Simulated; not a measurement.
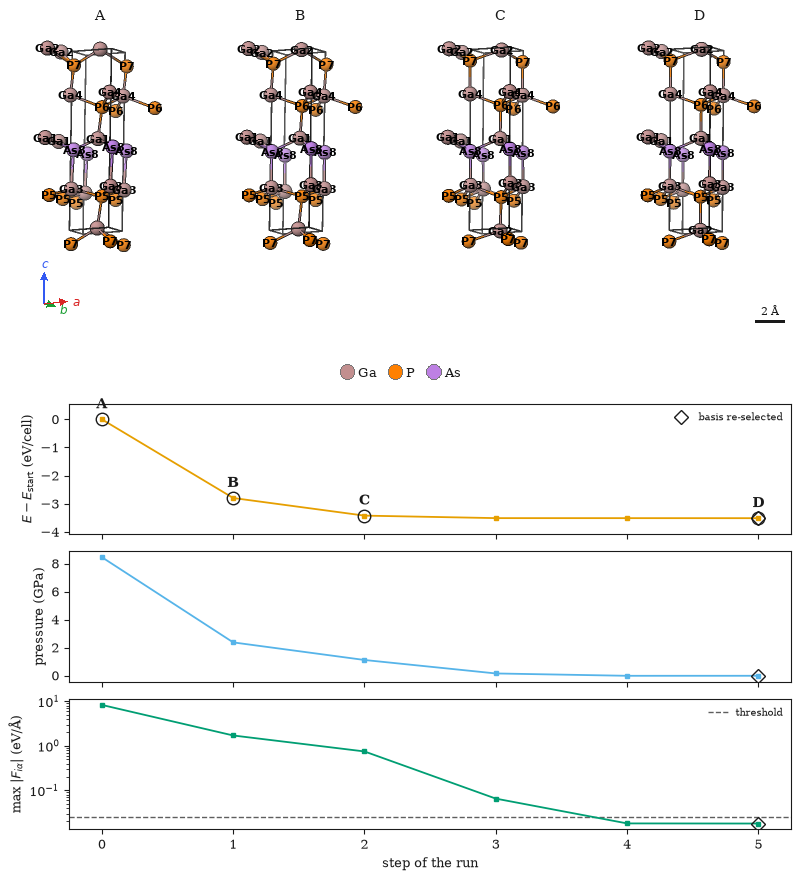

Frames of a relaxation of crystalline Ga4AsP3 (a generated structure, set up in P1) (coarse preliminary run), marked on the history of the run. A ball-and-stick model of the cell of the calculation, seen from a free direction.

The calculation used DFT PBE, scalar-relativistic, plane waves, PAW. (plane-wave cutoff 420 eV; k-point mesh 6 × 6 × 1; occupations gaussian; smearing width 0.1 eV; no spin polarisation; cell and atoms relaxed; force threshold 0.025 eV/Å; at most 60 steps)

Q: What happens along the run?

A: The energy falls by 3.510 eV per cell of the calculation in 4 accepted moves (5 points after the start). The largest force component goes from 8.3 to 0.018 eV/Å. The pressure goes from 8.46 to −0.01 GPa. The SCF was repeated once at an unchanged geometry on a basis and grid sized afresh for the cell, which shifted the energy by 1.2 meV per cell of the calculation at most. The largest move relative to the cell is that of Ga1, 0.28 Å roughly along [2 1 0]. By element the largest moves are Ga 0.28 Å, As 0.27 Å, P 0.24 Å. The drawn cell changes as follows: a 3.850 → 3.925 Å (+1.9 %), b 3.911 → 3.925 Å (+0.3 %), c 12.754 → 12.913 Å (+1.2 %), α 90.4° → 90.0°, β 88.7° → 90.0°, γ 119.3° → 120.0°; the volume changes by +2.9 %. Near-neighbour distances that change, for instance: Ga1–As8 1.943 → 2.437 Å, Ga2–P7 2.842 → 2.399 Å, Ga3–As8 2.811 → 2.484 Å, Ga4–P7 2.138 → 2.392 Å. Bond angles that change, for instance: Ga2–P7–Ga4 125.4° → 109.1°, P5–Ga2–P7 125.4° → 109.2°, P7–Ga2–P7 95.3° → 109.8°. The space group (tolerance 0.01 Å) goes from P1 (No. 1) to P3m1 (No. 156). Cost: 40 s on 4 threads of Intel(R) Xeon(R) Platinum 8259CL CPU @ 2.50GHz (Skylake/Cascade Lake) (shared host), peak memory 0.65 GiB. Energy changes below include the shifts from bases selected anew. From step 0 to 1: As8 moves most (0.20 Å), volume +1.1 %, energy −2.793 eV per cell of the calculation. From step 1 to 2: Ga2 moves most (0.19 Å), volume +0.3 %, energy −0.626 eV per cell of the calculation. From step 2 to 5: Ga3 moves most (0.08 Å), volume +1.4 %, energy −90.7 meV per cell of the calculation.

```json
{"step": "0", "E − E(0), meV/atom": "0.00", "largest force component, eV/Å": "8.3019", "pressure, GPa": "8.46", "volume, Å³/atom": "20.928", "note": ""}
{"step": "1", "E − E(0), meV/atom": "-349.16", "largest force component, eV/Å": "1.7107", "pressure, GPa": "2.37", "volume, Å³/atom": "21.164", "note": ""}
{"step": "2", "E − E(0), meV/atom": "-427.40", "largest force component, eV/Å": "0.7488", "pressure, GPa": "1.12", "volume, Å³/atom": "21.237", "note": ""}
{"step": "3", "E − E(0), meV/atom": "-438.48", "largest force component, eV/Å": "0.0653", "pressure, GPa": "0.15", "volume, Å³/atom": "21.483", "note": ""}
{"step": "4", "E − E(0), meV/atom": "-438.58", "largest force component, eV/Å": "0.0181", "pressure, GPa": "-0.02", "volume, Å³/atom": "21.530", "note": ""}
{"step": "5", "E − E(0), meV/atom": "-438.73", "largest force component, eV/Å": "0.0180", "pressure, GPa": "-0.01", "volume, Å³/atom": "21.530", "note": "same geometry, new basis"}
```
